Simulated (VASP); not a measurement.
## Band-structure calculation of LaP

- system: LaP (2 atoms in the cell)
- method: DFT, PBE, plane waves, PAW (VASP 6.6.1)

The structure was built on a prototype by a generator. The geometry comes from this level: r2SCAN (a point of a series of strains). It belongs to a series of runs on one base structure; here: uniaxial_z strain +4.0%.

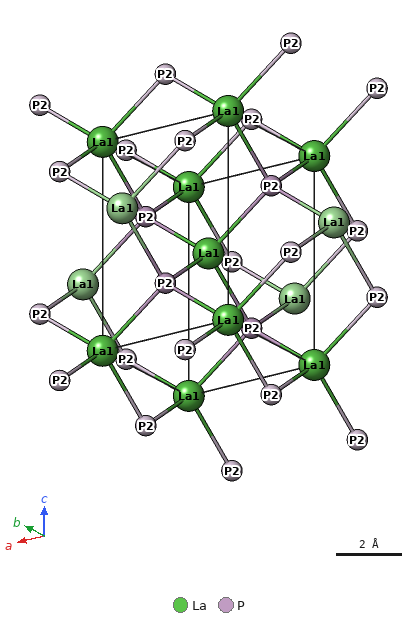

The input geometry (ball-and-stick view of the cell 2 times as large as that of the calculation, set on its symmetry axes, seen at an oblique angle; neighbours outside the cell are drawn fainter; atoms are numbered from 1 in the order of the input). An atom can appear more than once, as a periodic image.

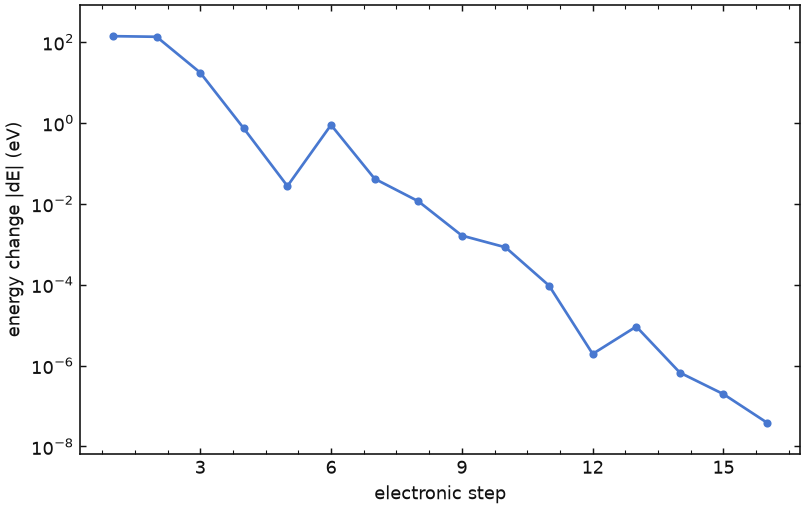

Convergence of the self-consistent field: energy change |dE| against the electronic step. It takes 16 electronic steps. The density is held fixed in the first few steps, and dE rises again when its update begins.

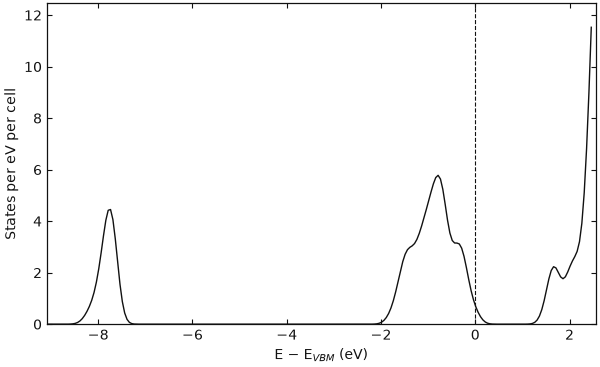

Density of states (the curve is built from the levels of the k mesh with Gaussians 0.3 eV wide, which also blur the band edges), with energies from the valence-band top. There is a gap of 1.48 eV on the k-point mesh. The curves stop near 2.0 eV above the Fermi level, where the computed bands end. Small ripples come from the finite k-point mesh.

The input that produced these results follows, with the program's output.

## INCAR
```
ENCUT = 520.000000
SIGMA = 0.020000
EDIFF = 1.00e-07
GGA = PE
PREC = Accurate
IBRION = -1
ISIF = 2
ISMEAR = -1
NBANDS = 15
NELM = 120
NSW = 0
LASPH = .TRUE.
LCHARG = .TRUE.
LELF = .TRUE.
LWAVE = .FALSE.
LREAL = .FALSE.
```

## KPOINTS
```
KPOINTS created by Atomic Simulation Environment
0
Gamma
6 6 6
0 0 0
```

## KPOINTS_OPT
```
special points
8
Reciprocal
0.0000000000 0.0000000000 0.0000000000 1
-0.5000000000 -0.5000000000 0.0000000000 1
-0.3750000000 -0.3750000000 0.2500000000 1
-0.3750000000 0.0000000000 0.3750000000 1
0.0000000000 0.0000000000 0.5000000000 1
-0.5000000000 -0.2500000000 0.2500000000 1
0.2864580000 -0.5000000000 -0.2135420000 1
0.3906250000 0.3906250000 0.0000000000 1
```

## POSCAR
```
La P
 1.0000000000000000
     0.0000000000000000    3.3164089844000002    3.4490653438000001
     3.3164089844000002    0.0000000000000000    3.4490653438000001
     3.3164089844000002    3.3164089844000002    0.0000000000000000
 La  P
   1   1
Cartesian
  0.0000000000000000  0.0000000000000000  0.0000000000000000
  1.6582044921999999  1.6582044921999999  1.7245326718999998
```

Launched with:
```bash
mpirun -np 1 vasp_std
```

## OSZICAR
```
N       E                     dE             d eps       ncg     rms          rms(c)
DAV:   1     0.139536396433E+03    0.13954E+03   -0.55434E+03   900   0.121E+03
DAV:   2     0.482102663369E+01   -0.13472E+03   -0.12258E+03  1185   0.185E+02
DAV:   3    -0.126657639906E+02   -0.17487E+02   -0.17122E+02  1328   0.107E+02
DAV:   4    -0.133960427672E+02   -0.73028E+00   -0.72712E+00  1643   0.182E+01
DAV:   5    -0.134234950272E+02   -0.27452E-01   -0.27433E-01  1321   0.326E+00    0.459E+00
DAV:   6    -0.125335396503E+02    0.88996E+00   -0.33087E+00  1560   0.737E+00    0.315E+00
DAV:   7    -0.124919099568E+02    0.41630E-01   -0.30531E-01  1617   0.298E+00    0.152E+00
DAV:   8    -0.125034890193E+02   -0.11579E-01   -0.81520E-02  1593   0.272E+00    0.393E-01
DAV:   9    -0.125051270835E+02   -0.16381E-02   -0.16596E-02  1753   0.111E+00    0.227E-01
DAV:  10    -0.125059677161E+02   -0.84063E-03   -0.17644E-03  1554   0.422E-01    0.117E-01
DAV:  11    -0.125060625066E+02   -0.94790E-04   -0.18124E-03  1688   0.358E-01    0.325E-02
DAV:  12    -0.125060644483E+02   -0.19417E-05   -0.26107E-04  1674   0.124E-01    0.872E-03
DAV:  13    -0.125060736684E+02   -0.92201E-05   -0.18656E-05  1103   0.234E-02    0.327E-03
DAV:  14    -0.125060743375E+02   -0.66910E-06   -0.18646E-06  1492   0.956E-03    0.953E-04
DAV:  15    -0.125060745342E+02   -0.19667E-06   -0.68416E-07  1490   0.505E-03    0.842E-04
DAV:  16    -0.125060744955E+02    0.38658E-07   -0.42051E-07  1476   0.413E-03
   1 F= -.12506074E+02 E0= -.12506074E+02  d E =-.321843E-11
       N       E                     dE             ncg
DAV:   1     0.103812084806E+04   -0.31233E+04      240
DAV:   2    -0.152109939142E+02   -0.10533E+04      326
DAV:   3    -0.129393407492E+03   -0.11418E+03      322
DAV:   4    -0.137445339620E+03   -0.80519E+01      452
DAV:   5    -0.137605907465E+03   -0.16057E+00      324
DAV:   6    -0.137627197901E+03   -0.21290E-01      452
DAV:   7    -0.137627649887E+03   -0.45199E-03      324
DAV:   8    -0.137627714066E+03   -0.64179E-04      445
DAV:   9    -0.137627715670E+03   -0.16042E-05      331
DAV:  10    -0.137627715855E+03   -0.18497E-06      379
DAV:  11    -0.137627715864E+03   -0.89135E-08      260
```

## Parts of OUTCAR
```
k-points           NKPTS =     30   k-points in BZ     NKDIM =     30   number of bands    NBANDS=     15

   NELECT =      16.0000    total number of electrons

   dimension x,y,z NGX =    36 NGY =   36 NGZ =   36
   dimension x,y,z NGXF=    72 NGYF=   72 NGZF=   72

  energy-cutoff  :      520.00
  volume of cell :       75.87
      direct lattice vectors                 reciprocal lattice vectors
     0.000000000  3.316408984  3.449065344    -0.150765482  0.150765482  0.144966810
     3.316408984  0.000000000  3.449065344     0.150765482 -0.150765482  0.144966810
     3.316408984  3.316408984  0.000000000     0.150765482  0.150765482 -0.144966810

 k-points in reciprocal lattice and weights: KPOINTS created by Atomic Simulation Env
   0.00000000  0.00000000  0.00000000       0.005
   0.16666667  0.00000000  0.00000000       0.037
   0.33333333  0.00000000  0.00000000       0.037
   0.50000000 -0.00000000  0.00000000       0.019
   0.16666667  0.16666667  0.00000000       0.009
   0.33333333  0.16666667  0.00000000       0.037
   0.50000000  0.16666667  0.00000000       0.037
  -0.33333333  0.16666667  0.00000000       0.037
  -0.16666667  0.16666667  0.00000000       0.019
   0.33333333  0.33333333  0.00000000       0.009
   0.50000000  0.33333333  0.00000000       0.037
  -0.33333333  0.33333333  0.00000000       0.019
   0.50000000  0.50000000  0.00000000       0.005
   0.16666667  0.00000000  0.16666667       0.019
   0.33333333 -0.00000000  0.16666667       0.074
   0.50000000 -0.00000000  0.16666667       0.074
  -0.33333333  0.00000000  0.16666667       0.074
  -0.16666667 -0.00000000  0.16666667       0.037
   0.50000000  0.33333333  0.16666667       0.037
  -0.33333333  0.33333333  0.16666667       0.074
  -0.16666667  0.33333333  0.16666667       0.037
  -0.33333333  0.50000000  0.16666667       0.019
   0.33333333  0.00000000  0.33333333       0.019
   0.50000000 -0.00000000  0.33333333       0.074
  -0.33333333 -0.00000000  0.33333333       0.037
   0.50000000  0.16666667  0.33333333       0.037
  -0.33333333  0.16666667  0.33333333       0.037
  -0.16666667  0.50000000  0.33333333       0.019
   0.50000000  0.00000000  0.50000000       0.009
  -0.33333333  0.16666667  0.50000000       0.019

 E-fermi :   3.9363

 k-point     1 :       0.0000    0.0000    0.0000
  band No.  band energies     occupation
      1     -28.5366      2.00000
      2     -12.1864      2.00000
      3     -12.1864      2.00000
      4     -12.1810      2.00000
      5      -4.8481      2.00000
      6       2.2835      2.00000
      7       2.3368      2.00000
      8       2.3368      2.00000
      9       5.1756      0.00000
     10       6.1547      0.00000
     11       6.1819      0.00000
     12       6.1819      0.00000
     13       6.3274      0.00000
     14       6.3343      0.00000
     15       6.3343      0.00000

 k-point     2 :       0.1667    0.0000    0.0000
  band No.  band energies     occupation
      1     -28.5337      2.00000
      2     -12.2510      2.00000
      3     -12.1929      2.00000
      4     -12.1915      2.00000
      5      -4.7126      2.00000
      6       2.1621      2.00000
      7       2.4029      2.00000
      8       2.4466      2.00000
      9       5.5614      0.00000
     10       6.0170      0.00000
     11       6.1132      0.00000
     12       6.1555      0.00000
     13       6.2667      0.00000
     14       6.2848      0.00000
     15       6.3335      0.00000

 k-point     3 :       0.3333    0.0000    0.0000
  band No.  band energies     occupation
      1     -28.5278      2.00000
      2     -12.3775      2.00000
      3     -12.2094      2.00000
      4     -12.2059      2.00000
      5      -4.4626      2.00000
      6       2.1874      2.00000
      7       2.5688      2.00000
      8       2.6489      2.00000
      9       5.8358      0.00000
     10       5.9817      0.00000
     11       6.0345      0.00000
     12       6.1147      0.00000
     13       6.2763      0.00000
     14       6.2792      0.00000
     15       6.3360      0.00000

 k-point     4 :       0.5000   -0.0000    0.0000
  band No.  band energies     occupation
      1     -28.5249      2.00000
      2     -12.4382      2.00000
      3     -12.2182      2.00000
      4     -12.2123      2.00000
      5      -4.3497      2.00000
      6       2.3752      2.00000
      7       2.6276      2.00000
      8       2.7358      2.00000
      9       5.8464      0.00000
     10       6.0172      0.00000
     11       6.0400      0.00000
     12       6.0547      0.00000
     13       6.2852      0.00000
     14       6.2881      0.00000
     15       6.3372      0.00000

 k-point     5 :       0.1667    0.1667    0.0000
  band No.  band energies     occupation
      1     -28.5330      2.00000
      2     -12.2512      2.00000
      3     -12.2036      2.00000
      4     -12.2036      2.00000
      5      -4.6649      2.00000
      6       1.9910      2.00000
      7       2.5561      2.00000
      8       2.5561      2.00000
      9       5.5581      0.00000
     10       5.6996      0.00000
     11       6.2036      0.00000
     12       6.2036      0.00000
     13       6.2200      0.00000
     14       6.3380      0.00000
     15       6.3494      0.00000

 [... the levels of 24 k-points are left out ...]

 k-point    30 :      -0.3333    0.1667    0.5000
  band No.  band energies     occupation
      1     -28.5204      2.00000
      2     -12.4256      2.00000
      3     -12.3007      2.00000
      4     -12.2529      2.00000
      5      -4.1821      2.00000
      6       2.0410      2.00000
      7       2.9083      2.00000
      8       3.3649      2.00000
      9       5.0670      0.00000
     10       5.9829      0.00000
     11       6.0830      0.00000
     12       6.1742      0.00000
     13       6.2198      0.00000
     14       6.3217      0.00000
     15       6.3850      0.00000

  Total       -0.8564001     -0.8564001     -1.0455153      0.0000000      0.0000000      0.0000000
  in kB      -18.0850491    -18.0850491    -22.0786940      0.0000000      0.0000000      0.0000000
  external PRESSURE =     -19.4162641 kB  Pullay stress =       0.0000000 kB

 POSITION                                       TOTAL-FORCE (eV/Angst)
 -----------------------------------------------------------------------------------
      0.00000      0.00000      0.00000         0.000000      0.000000      0.000000
      1.65820      1.65820      1.72453        -0.000000     -0.000000     -0.000000
 -----------------------------------------------------------------------------------
    total drift:                                0.000000      0.000000     -0.000000

  FREE ENERGIE OF THE ION-ELECTRON SYSTEM (eV)
  ---------------------------------------------------
  free  energy   TOTEN  =       -12.5060744955 eV

  energy  without entropy=      -12.5060744955  energy(sigma->0) =      -12.50607450
```

## Results in brief

```tsv
quantity	value
outcome	converged
space group (tolerance 0.01 Å)	I-4m2 (119)
electrons treated	16
free energy	−12.5061 eV
Fermi energy	3.936 eV
band gap	1.48 eV
pressure	−1.94 GPa
largest force (length of the vector)	under 0.001 eV/Å
hardware	1 CPU thread, shared host
wall time	51 s
peak memory	0.23 GiB
```

Hardware: one MPI rank of Intel Xeon Platinum 8488C. The machine was shared with other jobs.
